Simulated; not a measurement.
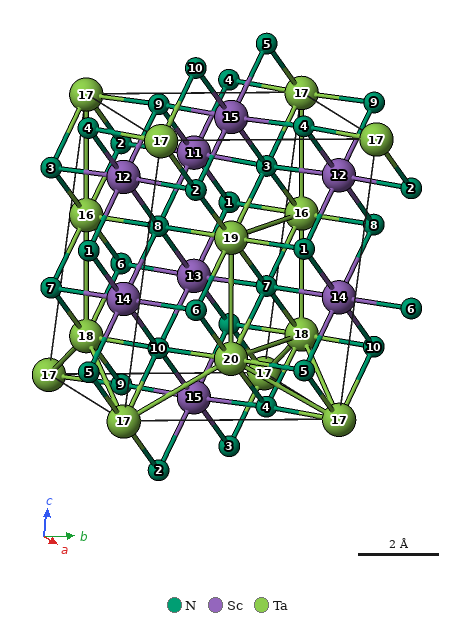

*The input geometry (ball-and-stick view of the cell of the calculation, seen slightly off an axis; bonded neighbours outside the cell are drawn too; atoms are numbered from 1 in the order of the input).*

## Density-of-states calculation, with input and output: ScTaN2

ScTaN2 (P1, 20 atoms in the cell), computed with DFT PBE, scalar-relativistic, plane waves, PAW, no spin polarisation.

The structure was built on a prototype by a generator; it need not be a known phase. It belongs to a series of runs on one base structure; here: elements placed on the rock salt lattice with unlike neighbours, relaxed. Figures and captions count atoms from 1; the log counts them from 0 in places.

### Log
```
scf.n_extra_bands = 10 over 85 filled bands (N_el = 170.0): the run solves 95 bands
Engine: dft, x86_64-unknown-linux-gnu
Pseudopotentials: kind: paw
Pseudopotential: N, paw, valence charge 5, recommended cutoff 420 eV (normal), N.paw
Pseudopotential: Sc, paw, valence charge 11, recommended cutoff 420 eV (normal), Sc.paw
Pseudopotential: Ta, paw, valence charge 13, recommended cutoff 420 eV (normal), Ta.paw
Functional definition: PBE
  parameter kappa = 0.804
  parameter beta = 0.06672455060314922
  exchange = pbe_x(kappa = kappa, mu = beta*pi^2/3)
  correlation = pbe_c(beta = beta)
Crystal: 20 atoms, lattice volume = 217.985 Å³
Basis set: ecut = 420 eV, 4247 PW (Γ), exchange–correlation on 80×80×120 points (8 copies of the dense FFT grid, shifted against one another)
Bands: 95, of which v1, the nominal top of the filled ones, is band 85 counted from 1 (84 counted from 0)
Symmetry: 1 space group operations
Space group: P1 (ITA 1), of the structure as read, at distance tolerance 6.0e-5 Å
k-points: 99 of 196 (time reversal used)
Non-local potential: N, projectors of the file, l = 0: 2, l = 1: 2, l = 2: 1
Non-local potential: Sc, projectors of the file, l = 0: 3, l = 1: 2, l = 2: 3, l = 3: 1
Non-local potential: Ta, projectors of the file, l = 0: 3, l = 1: 2, l = 2: 2, l = 3: 1
PAW form: soft (Blöchl's): semilocal exchange-correlation on the pseudo side does not see the compensation charge
PAW one-centre angular grid: N, 110 points (default); XC on 64 Gauss nodes
PAW one-centre angular grid: Sc, 590 points (default); XC on 64 Gauss nodes
PAW one-centre angular grid: Ta, 590 points (default); XC on 64 Gauss nodes
Initial density: superposition of atomic densities (neutral atoms: chi_scale 0, normalization atom), corrected by the library's trained network
Initial wavefunctions: pseudopotential atomic-orbital guess
Functional: x = pbe(κ = 0.804, μ = 0.2195149727645171), c = pbe(β = 0.06672455060314922)
SCF iter   1: F=—  HF=-64210.217514 eV  |F-HF|=—  |Δ(HF+E_count)|=         —  Δρ=4.61e-3  dr2=6.15e-2  ethr=1.77e-3  ⟨swp⟩=4.5  Hψ=36274  notcnv=0
preconditioner: auto → Kerker (q_TF=auto, 2.618 Å⁻¹)  [metal: Δε(μ)=0.008 eV  Ē_g=8.484 eV  σ=0.100 eV  W_gap=0.05  n_scr=70 (ndim 8)  ℏωp=23.9 eV  f_vac=0.000  D(μ)=6.83/eV (n_scr^D=44)]
SCF iter   2: F=—  HF=-64210.206708 eV  |F-HF|=—  |Δ(HF+E_count)|=   1.08e-2  Δρ=1.70e-3  dr2=4.39e-3  ethr=3.62e-5  ⟨swp⟩=2.0  Hψ=14022  notcnv=0  defer=2
SCF iter   3: F=—  HF=-64210.206745 eV  |F-HF|=—  |Δ(HF+E_count)|=   3.69e-5  Δρ=7.77e-4  dr2=9.00e-4  ethr=2.58e-6  ⟨swp⟩=2.3  Hψ=11414  notcnv=0  defer=2
SCF iter   4: F=—  HF=-64210.206797 eV  |F-HF|=—  |Δ(HF+E_count)|=   5.16e-5  Δρ=2.18e-4  dr2=8.90e-5  ethr=5.29e-7  ⟨swp⟩=2.0  Hψ=12699  notcnv=0  defer=2
SCF iter   5: F=—  HF=-64210.207087 eV  |F-HF|=—  |Δ(HF+E_count)|=   2.90e-4  Δρ=6.05e-5  dr2=8.37e-6  ethr=5.23e-8  ⟨swp⟩=2.0  Hψ=13308  notcnv=0  defer=2
SCF iter   6: F=—  HF=-64210.207087 eV  |F-HF|=—  |Δ(HF+E_count)|=   3.79e-7  Δρ=1.73e-5  dr2=1.19e-6  ethr=4.93e-9  ⟨swp⟩=2.1  Hψ=12979  notcnv=0  defer=2
SCF iter   7: F=—  HF=-64210.207087 eV  |F-HF|=—  |Δ(HF+E_count)|=   1.39e-7  Δρ=7.17e-6  dr2=1.54e-7  ethr=6.98e-10  ⟨swp⟩=2.0  Hψ=13466  notcnv=0  defer=2
SCF iter   8: F=-64210.207087 eV  HF=-64210.207087 eV  |F-HF|=1.90e-8  |Δ(HF+E_count)|=   8.77e-9  Δρ=2.89e-6  dr2=2.47e-8  ethr=5.88e-11  ⟨swp⟩=15.8  Hψ=64888  notcnv=0
SCF 1 converged in 8 iterations: F = -64210.207087 eV  dr2 = 2.47e-8
  greatest PAW one-centre occupation: 0.999 electrons in one spin orbital (limit 2), on the Ta atom at site 16 (counted from 0), in its partial waves of l = 0
SCF converged after 8 iterations
Free energy (F): -64210.207087 eV
Harris-Foulkes:  -64210.207087 eV  (|F-HF|=1.90e-8)
Internal energy: -64210.172999 eV  (E = F + TS)
E sigma→0 (E₀):  -64210.190043 eV
Entropy (-TS):   -0.034088 eV (-1.704 meV/atom)
Fermi energy:    17.916864 eV
--- Per-component energies (eV) ---
  E_band       = -724.063765
  E_kinetic    = 4477.348973
  E_local      = -6889.674691  (includes V_loc(G=0)·N_el)
  E_nonlocal   = 927.951187
  E_hartree    = 2275.657299
  E_xc         = -2235.098123
  E_vxc        = -2457.852115  (∫ρ·V_xc dr)
  E_paw        = -48030.793688  (= ΣΔE_a)
  E_vpaw       = -1333.152126  (= ΣTr[D̂ρ^β])
  E_aug_tail   = 0.001489  (compensation charges beyond the density's cutoff)
  E_ewald      = -14735.565443
  E_smearing   = -0.034088  (= −TS)
  E_closure    = 0.000000  (closes the sum)
  Σ components = -64210.207087   (vs F -64210.207087, Δ=0.00e0)
--- Forces (eV/Å), atoms counted from 1 ---
  atom   1  N      0.01684149    -0.00702547    -0.02994318
  atom   2  N     -0.05372573     0.00777968    -0.02068449
  atom   3  N     -0.01486561     0.01876929     0.01990463
  atom   4  N      0.02873883    -0.05425650    -0.01031909
  atom   5  N     -0.00991821     0.04403891     0.05108416
  atom   6  N      0.00486665    -0.01076696     0.02927714
  atom   7  N      0.02658880     0.00027729    -0.02266214
  atom   8  N     -0.01322359    -0.00400461     0.02051481
  atom   9  N      0.06626850    -0.03046725    -0.00217648
  atom  10  N     -0.05158078     0.00613736    -0.04628985
  atom  11  Sc    -0.05475029     0.04486731    -0.00060651
  atom  12  Sc    -0.02872259     0.03353045    -0.00951679
  atom  13  Sc     0.02491129    -0.01644045     0.00692126
  atom  14  Sc     0.01025363    -0.02406664    -0.00057232
  atom  15  Sc     0.04463968    -0.01336724     0.02088464
  atom  16  Ta     0.04623348    -0.01577073     0.02026267
  atom  17  Ta     0.06613666    -0.02733146     0.00580091
  atom  18  Ta    -0.05523786     0.03127205    -0.01223738
  atom  19  Ta     0.04438912    -0.03896044    -0.00888287
  atom  20  Ta    -0.09783244     0.05578481    -0.01076171
  max |Σ_I F_I| component: 1.10e-5 eV/Å
--- Stress (GPa, compression-positive) ---
        0.072058      -0.430234      -0.093179
       -0.430234      -0.762915      -0.022345
       -0.093179      -0.022345       0.762541
  P = ⅓ Tr σ = 0.0239 GPa (0.239 kbar)
--- Band table (eV; the first three rows and the last of 99) ---
  k-point 0: bands = ["-51.4399", "-51.4241", "-51.3963", "-51.3792", "-51.2453", "-31.6417", "-31.5977", "-31.5409", "-31.5124", "-31.4958", "-18.2389", "-18.1957", "-18.1295", "-18.0638", "-18.0326", "-18.0076", "-17.9900", "-17.9621", "-17.9503", "-17.8554", "-17.8309", "-17.7974", "-17.7709", "-17.7423", "-17.7416", "-10.6228", "-10.5421", "-10.5323", "-10.4984", "-10.4562", "-10.4072", "-10.3783", "-10.3525", "-10.3041", "-10.2307", "-10.2253", "-10.1973", "-10.1890", "-10.1271", "-10.0805", "0.6059", "1.9636", "2.1086", "2.1282", "2.2845", "2.4637", "2.5680", "2.8728", "2.9917", "3.3663", "9.2243", "9.9704", "10.2845", "10.3799", "11.2474", "11.3281", "11.5301", "11.5813", "11.7715", "11.8883", "12.0547", "12.0976", "12.1560", "12.3052", "12.3110", "12.3965", "12.4055", "12.4773", "12.6479", "12.6735", "12.8652", "12.9079", "12.9327", "13.0850", "13.4953", "13.5849", "13.7735", "15.2354", "15.2904", "15.2996", "16.0202", "16.4957", "17.2466", "17.3820", "18.1238", "18.2653", "18.6790", "18.7871", "18.8545", "19.0142", "19.0984", "19.2438", "19.3256", "19.3339", "19.5803"]
  k-point 1: bands = ["-51.4399", "-51.4241", "-51.3964", "-51.3792", "-51.2453", "-31.6409", "-31.5992", "-31.5402", "-31.5123", "-31.4958", "-18.2389", "-18.1958", "-18.1442", "-18.0581", "-18.0324", "-18.0109", "-17.9863", "-17.9504", "-17.9392", "-17.8602", "-17.8323", "-17.7945", "-17.7799", "-17.7432", "-17.7424", "-10.6228", "-10.5501", "-10.5421", "-10.4983", "-10.4273", "-10.4075", "-10.3780", "-10.3461", "-10.3041", "-10.2494", "-10.2256", "-10.1974", "-10.1885", "-10.1256", "-10.0817", "0.7317", "1.6151", "2.0043", "2.1062", "2.4513", "2.5972", "2.6639", "2.7959", "3.0517", "3.3557", "9.2609", "9.7682", "10.1532", "10.7309", "10.8991", "11.4656", "11.5055", "11.5841", "11.7680", "11.8692", "12.0647", "12.1319", "12.1578", "12.2796", "12.3278", "12.3800", "12.3992", "12.4291", "12.6586", "12.7642", "12.8306", "12.9499", "13.0891", "13.3867", "13.4818", "13.8774", "14.1632", "14.5080", "14.8677", "15.0348", "15.3340", "17.3220", "17.3446", "17.5488", "18.0252", "18.4173", "18.6100", "18.6983", "18.8339", "19.1524", "19.2694", "19.5333", "19.5709", "19.6659", "19.7226"]
  k-point 2: bands = ["-51.4398", "-51.4241", "-51.3964", "-51.3792", "-51.2453", "-31.6400", "-31.6007", "-31.5395", "-31.5123", "-31.4958", "-18.2389", "-18.1959", "-18.1557", "-18.0550", "-18.0323", "-18.0135", "-17.9835", "-17.9505", "-17.9087", "-17.8723", "-17.8334", "-17.7919", "-17.7897", "-17.7447", "-17.7427", "-10.6228", "-10.5619", "-10.5422", "-10.4982", "-10.4079", "-10.4049", "-10.3777", "-10.3288", "-10.3040", "-10.2781", "-10.2258", "-10.1975", "-10.1882", "-10.1241", "-10.0830", "0.9780", "1.2510", "1.9015", "2.1085", "2.5660", "2.6141", "2.7417", "2.8738", "2.9920", "3.3656", "9.2232", "9.9352", "10.0709", "10.3076", "11.1812", "11.2617", "11.5318", "11.5848", "11.7778", "11.8876", "12.0441", "12.0477", "12.1312", "12.3188", "12.3725", "12.4253", "12.4397", "12.6449", "12.7040", "12.8336", "12.9030", "13.0828", "13.1023", "13.3983", "13.8836", "14.0409", "14.3840", "14.4174", "14.4437", "14.5192", "14.5404", "17.4509", "17.7820", "17.8667", "18.0104", "18.2768", "18.6184", "18.6928", "18.8390", "19.1907", "19.3193", "19.6055", "19.6541", "19.8928", "19.8963"]
  k-point 98: bands = ["-51.4338", "-51.4301", "-51.3904", "-51.3848", "-51.2457", "-31.6350", "-31.5955", "-31.5364", "-31.5220", "-31.5007", "-18.1434", "-18.0905", "-18.0862", "-18.0557", "-18.0325", "-17.9950", "-17.9849", "-17.9823", "-17.9497", "-17.9292", "-17.9144", "-17.8788", "-17.7930", "-17.7489", "-17.7315", "-10.5662", "-10.5174", "-10.5039", "-10.4173", "-10.4067", "-10.3862", "-10.3746", "-10.3349", "-10.3060", "-10.2887", "-10.2724", "-10.2420", "-10.2168", "-10.1825", "-10.1668", "1.6817", "1.7748", "1.9412", "2.1765", "2.3540", "2.3990", "2.5465", "2.6129", "2.6715", "2.9918", "10.2217", "10.4102", "10.7439", "10.8008", "10.9815", "11.0484", "11.4350", "11.5219", "11.6301", "11.8153", "11.9443", "11.9825", "12.1658", "12.2729", "12.3910", "12.4378", "12.5278", "12.5721", "12.7018", "12.7618", "12.9812", "13.1070", "13.1632", "13.2843", "13.3942", "13.4981", "13.6028", "13.7301", "13.9333", "14.0297", "16.3905", "16.5807", "17.1608", "17.3626", "17.4086", "17.6150", "18.1742", "18.2608", "18.3262", "19.0544", "19.2692", "19.4431", "19.9382", "20.0685", "20.1770"]
--- Löwdin populations: 20 sites ---
  site symbol       q [e]
     0      N      5.7824
     1      N      5.7520
     2      N      5.7557
     3      N      5.7653
     4      N      5.7671
     5      N      5.7439
     6      N      5.7500
     7      N      5.7864
     8      N      5.7617
     9      N      5.7626
    10     Sc     10.2738
    11     Sc     10.2743
    12     Sc     10.2839
    13     Sc     10.2987
    14     Sc     10.2739
    15     Ta     12.0372
    16     Ta     12.0993
    17     Ta     12.0825
    18     Ta     12.0498
    19     Ta     12.0789
  spilling = 0.003652 (of n_electrons = 170.000000)
```

### File populations.tsv
```
# site	symbol	l	j	q
# orbitals = lowdin
# n_electrons = 170.000000
# spilling = 0.003652
0	N	0_2S	-	1.518063
0	N	1_2P	-	4.264311
1	N	0_2S	-	1.503119
1	N	1_2P	-	4.248863
2	N	0_2S	-	1.504243
2	N	1_2P	-	4.251496
3	N	0_2S	-	1.508159
3	N	1_2P	-	4.257142
4	N	0_2S	-	1.508469
4	N	1_2P	-	4.258624
5	N	0_2S	-	1.495465
5	N	1_2P	-	4.248425
6	N	0_2S	-	1.497405
6	N	1_2P	-	4.252583
7	N	0_2S	-	1.519514
7	N	1_2P	-	4.266854
8	N	0_2S	-	1.506977
8	N	1_2P	-	4.254715
9	N	0_2S	-	1.507070
9	N	1_2P	-	4.255527
10	Sc	0_3S	-	1.947787
10	Sc	0_4S	-	0.401457
10	Sc	1_3P	-	5.986845
10	Sc	2_3D	-	1.937727
11	Sc	0_3S	-	1.947722
11	Sc	0_4S	-	0.401523
11	Sc	1_3P	-	5.986822
11	Sc	2_3D	-	1.938218
12	Sc	0_3S	-	1.949564
12	Sc	0_4S	-	0.400444
12	Sc	1_3P	-	5.987288
12	Sc	2_3D	-	1.946562
13	Sc	0_3S	-	1.950460
13	Sc	0_4S	-	0.404557
13	Sc	1_3P	-	5.988000
13	Sc	2_3D	-	1.955698
14	Sc	0_3S	-	1.947386
14	Sc	0_4S	-	0.400367
14	Sc	1_3P	-	5.986162
14	Sc	2_3D	-	1.939940
15	Ta	0_5S	-	1.945902
15	Ta	0_6S	-	0.487597
15	Ta	1_5P	-	5.984298
15	Ta	2_5D	-	3.619396
16	Ta	0_5S	-	1.947568
16	Ta	0_6S	-	0.487436
16	Ta	1_5P	-	5.985196
16	Ta	2_5D	-	3.679081
17	Ta	0_5S	-	1.947552
17	Ta	0_6S	-	0.486772
17	Ta	1_5P	-	5.984590
17	Ta	2_5D	-	3.663556
18	Ta	0_5S	-	1.945811
18	Ta	0_6S	-	0.484815
18	Ta	1_5P	-	5.983587
18	Ta	2_5D	-	3.635585
19	Ta	0_5S	-	1.947347
19	Ta	0_6S	-	0.487002
19	Ta	1_5P	-	5.984578
19	Ta	2_5D	-	3.659999
```

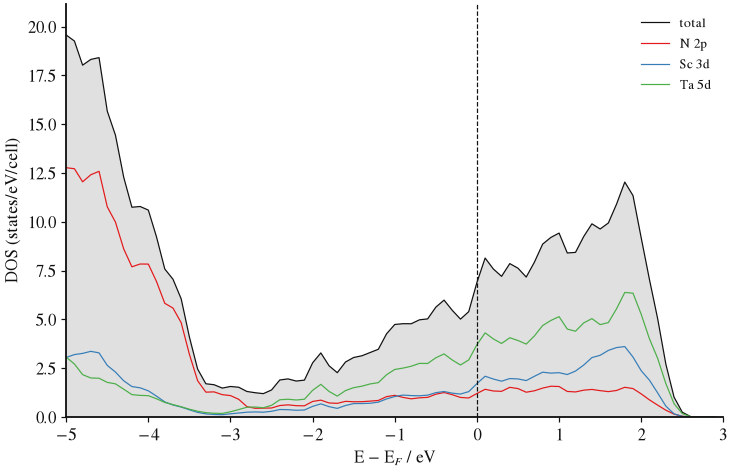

*Density of states (projected on Löwdin-orthogonalised atomic shells), with energies from the Fermi level.*

There are states at the Fermi level: a metal at this level of theory.

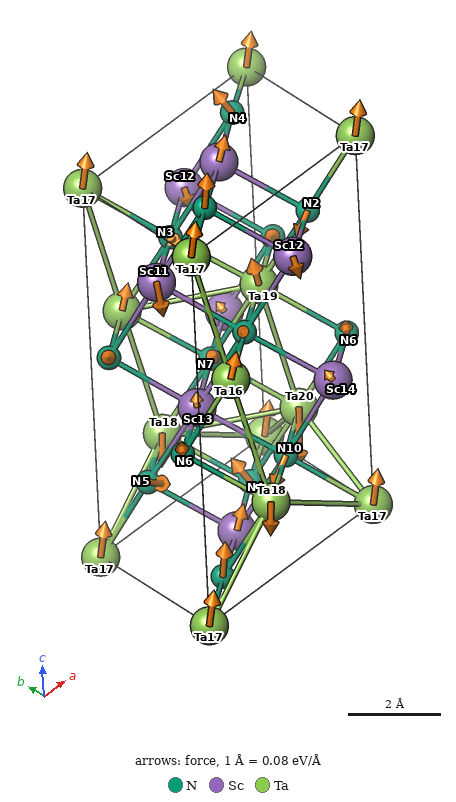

*Forces on the atoms as orange arrows (ball-and-stick view of the cell of the calculation, seen slightly off an axis; atoms are numbered from 1 in the order of the input).*

The largest act on Ta20 (0.11 eV/Å); N9 (0.07 eV/Å); Ta17 (0.07 eV/Å); Sc11 (0.07 eV/Å), among others. The geometry is not a stationary point of this energy.

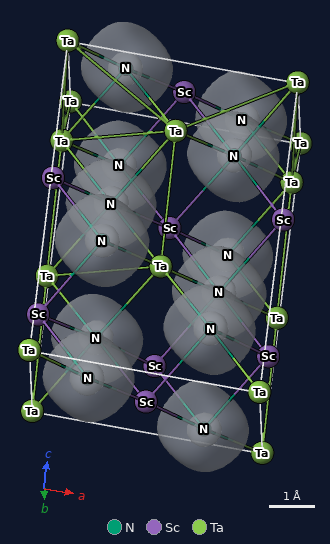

*Isosurface of the electron localisation function at 0.6 (grey), seen at an oblique angle. Only the valence region is drawn (cores and ρ < 0.01 e/Å³ removed). Sticks mark near contacts. The outline is the cell set on symmetry axes.*

Values along the shortest contacts: Ta–N (2.19 Å): the ELF is about 0.20 at the midpoint; a polar contact without a shared pair, in a metal. Sc–N (2.20 Å): the ELF is about 0.15 at the midpoint (no shared pair; the contact is polar). Core electrons are frozen (PAW), so the fields are smoothed inside the atomic spheres.

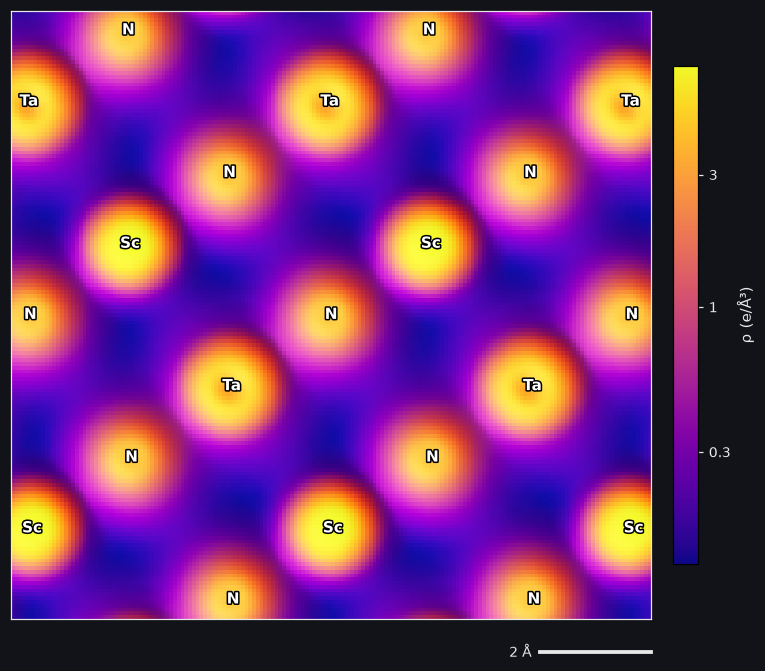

*Valence charge density (pseudo) on the (001) plane of the conventional cell.*

Atoms in the plane: N, Sc and Ta. Ta–N (2.21 Å): ρ is about 0.55 e/Å³ halfway. Sc–N (2.20 Å): the density is about 0.42 e/Å³ at the midpoint. Away from the nuclei the density in this plane falls to 0.12 e/Å³ at its lowest.

This output came from the following input.

### Input
```yaml
crystal:
  lattice:
    - [2.22542, 2.227735, 4.413854]
    - [-2.219931, -2.228869, 4.411723]
    - [6.654815, -4.442413, 2.211017]
  atoms:
    - { symbol: "N", position: [0.9516280763, 0.7510348414, 0.6004672383] }
    - { symbol: "N", position: [0.8527371147, 0.2486888193, 0.7973149711] }
    - { symbol: "N", position: [0.3492109668, 0.7521319485, 0.7963898568] }
    - { symbol: "N", position: [0.7470528928, 0.750314725, 0.0037594932] }
    - { symbol: "N", position: [0.145916466, 0.7529748622, 0.1991385933] }
    - { symbol: "N", position: [0.0477935804, 0.2499508861, 0.4010685919] }
    - { symbol: "N", position: [0.5499956623, 0.75023691, 0.4014176622] }
    - { symbol: "N", position: [0.4468151791, 0.2496034736, 0.6005612421] }
    - { symbol: "N", position: [0.2486499156, 0.2503853593, 0.0031228702] }
    - { symbol: "N", position: [0.6534791033, 0.2475445311, 0.1992871275] }
    - { symbol: Sc, position: [0.0977940008, 0.5003559685, 0.8036067184] }
    - { symbol: Sc, position: [0.5976222587, 0.0004231748, 0.8030212162] }
    - { symbol: Sc, position: [0.3005633597, 0.5002874495, 0.3976378763] }
    - { symbol: Sc, position: [0.7988833859, 0.0001103954, 0.4010936218] }
    - { symbol: Sc, position: [0.5000138289, 0.5005885241, 0.9977824229] }
    - { symbol: Ta, position: [0.1977263387, 0.0011105333, 0.6001757393] }
    - { symbol: Ta, position: [0.000445273, 0.0009106123, 0.9975099724] }
    - { symbol: Ta, position: [0.3988502748, 0.0005010972, 0.2020921763] }
    - { symbol: Ta, position: [0.7004793735, 0.4998839608, 0.6002728752] }
    - { symbol: Ta, position: [0.8994706256, 0.4987072381, 0.2012602735] }
basis:
  ecutwfc: 420
kpoints:
  mp_grid: { grid: [7, 7, 4] }
hamiltonian:
  xc: pbe
scf:
  occupations: { method: gaussian, width: 0.1 }
  n_extra_bands: 10
output:
  forces: true
  stress: true
  eigenvalues: true
  populations: true
  dos:
    method: { smearing: { sigma: 0.1, scheme: gaussian } }
    projected: true
    de: 0.02
  write_density: true
  write_potential: true
  elf: true
  volumetric_format: npy
```

Run as:
```bash
dft run input.yaml --threads 4 --pin off --max-ram 9216MiB --backend cpu --events-out ev --progress --plain --runs-dir out
```

### Key numbers

| quantity | value |
| --- | --- |
| outcome | converged |
| space group (tolerance 0.01 Å) | P1 (1) |
| electrons treated | 170 |
| free energy | −64210.2071 eV |
| Fermi energy | 17.917 eV |
| gap on the k-point mesh | none (metallic) |
| pressure | 0.02 GPa |
| largest force (length of the vector) | 0.113 eV/Å |
| hardware | 4 threads of Intel Xeon @ 2.50GHz (Skylake/Cascade Lake), 32 GiB of memory available, shared host |
| wall time | 77 s (CPU time 5.1 min) |
| peak memory | 1.8 GiB |

Spin–orbit coupling is left out, which matters for Ta.
